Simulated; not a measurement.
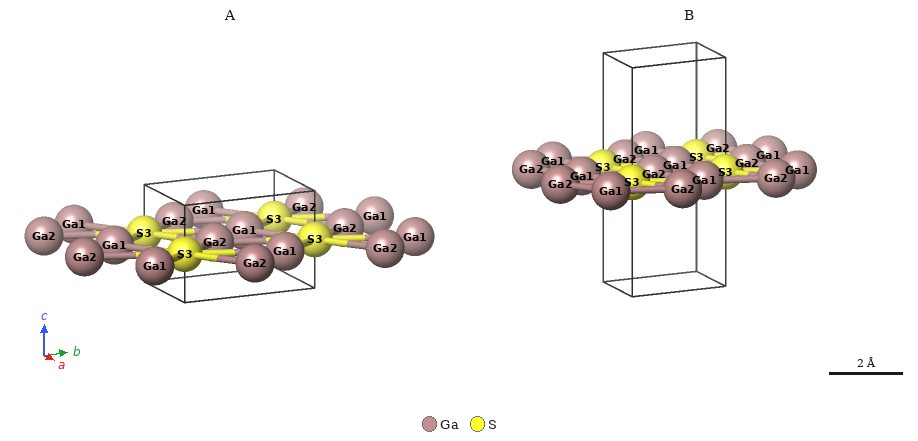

Two geometries of a crystal of Ga2S (a generated structure, set up in P6/mmm) (coarse preliminary run), drawn at one scale. One is the start of a relaxation, the other its converged end. Style: ball-and-stick. Shown: the cell of the calculation, slightly off an axis.

Theory: DFT PBE, scalar-relativistic, plane waves, PAW. (plane-wave cutoff 420 eV; k-point mesh 6 × 6 × 4; occupations gaussian; smearing width 0.1 eV; no spin polarisation; cell and atoms relaxed; force threshold 0.04 eV/Å; at most 70 steps)

Which of the two is the end point?

Answer. Structure A is the relaxed one. After 20 accepted moves (23 points after the start) the energy has fallen by 13.971 eV per cell of the calculation. All forces vanish by symmetry, so only the cell relaxes. Pressure: 93.92 GPa at the start and −0.12 GPa at the end. The line search rejected the trial step at point 20 of the run, counted from 0. At 2 points the geometry stayed and the basis and grid were re-selected for the new cell (energy shift of 0.430 eV per cell of the calculation at most each time). No atom moves by more than 0.005 Å relative to the cell. Cell: a = b 3.517 → 4.904 Å (+39.4 %), c 6.345 → 2.696 Å (−57.5 %). Volume −17.4 %. Near-neighbour distances that change, for instance: S3–S3 6.345 → 2.696 Å, Ga1–Ga2 2.031 → 2.831 Å, Ga1–S3 2.031 → 2.831 Å. Near contacts open: Ga1–Ga2 (2.03 → 2.83 Å). The space group stays P6/mmm (No. 191).

The PBE cell relaxation behind this (3 atoms in its input) took 38 s of wall time on one thread of Intel Xeon Platinum 8488C (Sapphire Rapids), with a peak memory of 0.4 GiB. Launch command: `dft run input.yaml --threads 1 --pin off --max-ram 2048MiB --backend cpu --events-out ev --progress --plain --runs-dir out`. The host was shared, and the program was a development build.
